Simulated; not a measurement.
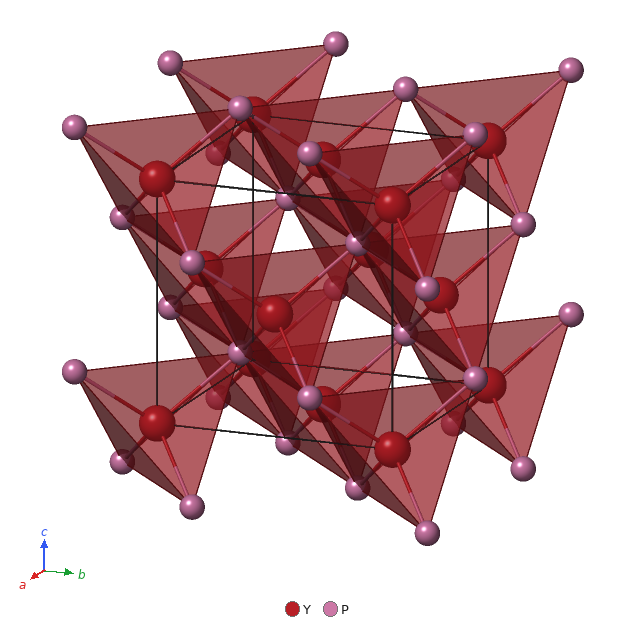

Crystal structure, polyhedral style, seen slightly off an axis. The conventional unit cell is outlined; an atom on or near a face, edge or corner is repeated at each equivalent position. A few atoms beyond the faces are included.

YP, zinc blende (sphalerite type), space group F-43m (No. 216), a = 6.416 Å, b = 6.416 Å, c = 6.416 Å, α = 90.00°, β = 90.00°, γ = 90.00°. The initial geometry was a structure type filled with these elements by a generator (whether the compound takes this form wasn't checked). The cell was then strained or its atoms displaced on purpose. It was the input of a calculation with the program.

This one geometry was computed with an electronic-structure code (DFT, plane waves, PAW) at three levels of theory: r2SCAN, HSE06 and PBE. It was relaxed with r2SCAN and then strained.

How does the band gap change with the level of theory?

PBE: a gap of 1.69 eV, direct; r2SCAN: a gap of 1.99 eV, direct; HSE06: a gap of 2.43 eV, direct.

Collect the results in a table.

| level | cutoff (eV) | k-mesh of the run's cell | gap (eV) | pressure (GPa) |
| --- | --- | --- | --- | --- |
| r2SCAN | 500 | 8×8×8 | 1.99 | -3.2 |
| HSE06 | 420 | 6×6×6 | 2.43 | -3.3 |
| PBE | 420 | 8×8×8 | 1.69 | -3.0 |

Gaps are taken on the k-mesh or band path of each run.

Wall times with 2 atoms in the input: PBE single point, 1 s; r2SCAN single point, 2.4 s; HSE06 single point, 33 s. They ran on 4 threads (processor not recorded). This isn't a like-for-like benchmark. The program was a development build.
